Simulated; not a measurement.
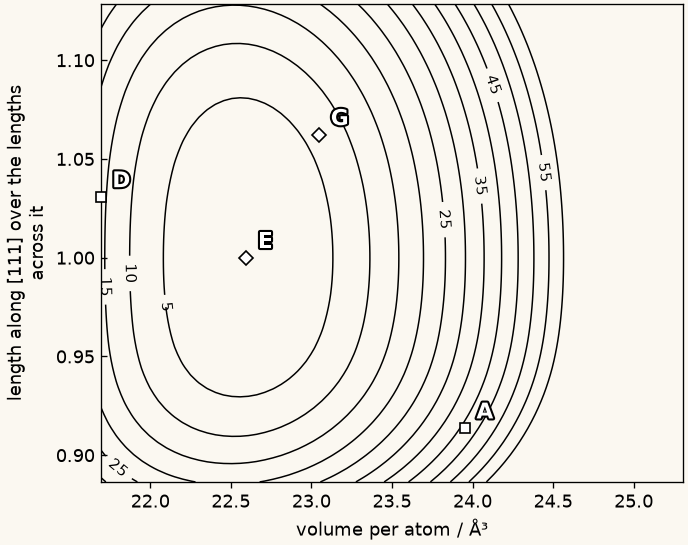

ThS (Fm-3m, No. 225; 2 atoms in the cell). The energy is mapped over volume and the cell's shape. First axis: volume per atom. Second axis: length along [111] over the lengths across it, relative to the cubic cell. Nothing is relaxed (symmetry fixes all fractional coordinates). The grid has 9 × 9 points. Points are written as (first, second). All energies are given in meV/atom relative to the lowest grid point. All numbers below come from DFT PBEsol, scalar-relativistic, plane waves, PAW. Settings: cutoff 420 eV, k-mesh 16×16×16, gaussian smearing 0.15 eV, no spin polarisation.

The picture shows contour lines labelled in meV/atom (none above 60), lettered points. Between grid points the surface is interpolated.

Is D the lowest point of the computed grid?

Answer. No. D lies 16 meV/atom above the lowest grid point, which is at (22.60 Å³, 1.000).

Which space group has the cell at each letter?

Answer. A: R-3m; D: R-3m; E: Fm-3m; G: R-3m.

Run time: a run of the calculation behind this (2 atoms in its input) took 8.4 min on 2 threads of Arm Neoverse V2. The command was `dft run input.yaml --threads 2 --pin off --max-ram 5120MiB --backend cpu --events-out ev --progress --plain --runs-dir out`. The host was shared with other jobs. The program was a development build.
